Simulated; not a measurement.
# GaP: what the fields show

```
Ga P
1.0
     3.85158    0.00000    0.00000
    -1.92579    3.33556    0.00000
     0.00000    0.00000    8.50260
Ga P
3 3
Direct
  0.49907 0.99814 0.00000
  0.50093 0.49907 0.33333
  0.00000 0.49720 0.66667
  0.49958 0.99814 0.50000
  0.50042 0.49855 0.83333
  0.00000 0.49772 0.16667
```

Space group P3₂21; a cell that goes back to a database of computed crystals (as listed there, or changed since), not necessarily the ambient phase; started from the HgS-154 prototype, which need not be the ambient phase.

These are results of DFT, r2SCAN+rVV10, plane waves, PAW, not measurements.

In a PAW calculation such maps are meaningful between the atoms, not at the nuclei.

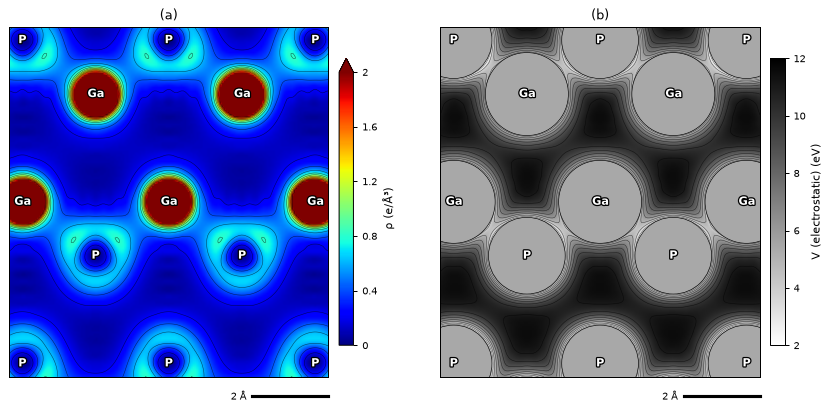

Figure 1. (a) valence pseudo-density; (b) electrostatic potential (local pseudopotential plus Hartree) felt by an electron on the (100) plane of the standardised cell. Grey discs cover the atomic cores in the potential map.

**Read the bonding off the picture.**

- The section cuts through Ga and P sites.
- Ga–P (2.39 Å): ρ is about 0.53 e/Å³ halfway.
- Between the atoms the lowest density in this plane is 0.04 e/Å³.
- Outside the cores the potential energy rises away from the atoms and is highest about 2.0 Å from the nearest atoms; its zero is arbitrary.

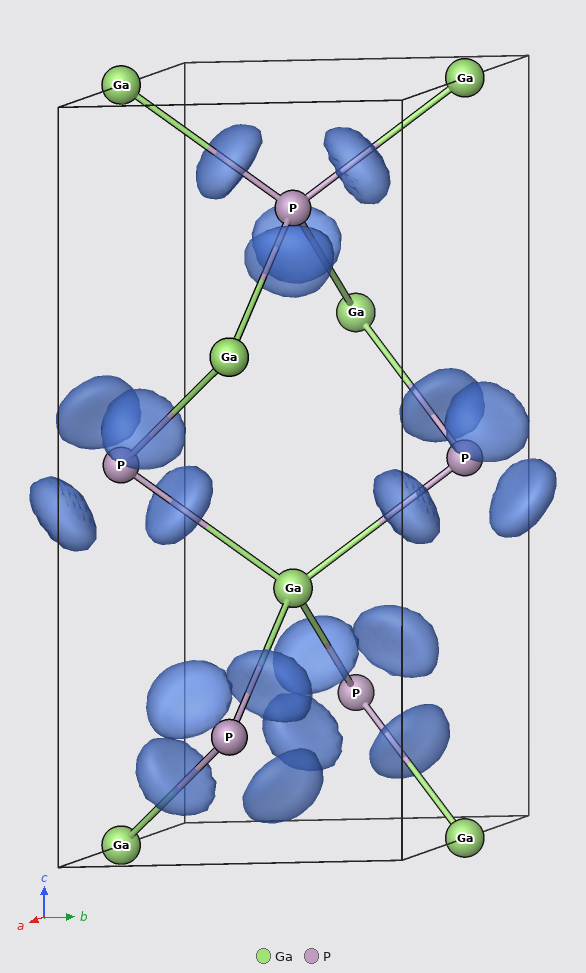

Figure 2. Isosurface of the electron localisation function at 0.85 (blue), seen slightly off an axis. Core shells and regions of very low density are left out. Sticks mark near contacts.

**Identify the bonds, lone pairs and shells in this picture.**

At this value the surface marks out twelve lobes of the valence shell of P pointing towards Ga (polar bonds), counted in one cell of 6 atoms. Any copies at cell faces, edges or corners count once.


Ga–P (2.39 Å): the ELF peaks at about 0.90 in the valence shell of P, 0.9 Å from its nucleus, and is about 0.75 at the midpoint.

**Does the calculation give a band gap?**

It is gapped, with a Kohn–Sham gap of 0.59 eV at the computed k-points (the band edges may lie off the mesh, which would make the gap smaller).

Time and hardware: the r2SCAN+rVV10 single point behind this (6 atoms in its input) took 26 s of wall time on 2 threads of AMD EPYC 7R13 (Zen 3), with a peak memory of 0.87 GiB. The command was `dft run input.yaml --threads 2 --pin off --max-ram 29491MiB --backend cpu --events-out ev --progress --plain --runs-dir out`. The host was shared with other jobs. The program was a development build.
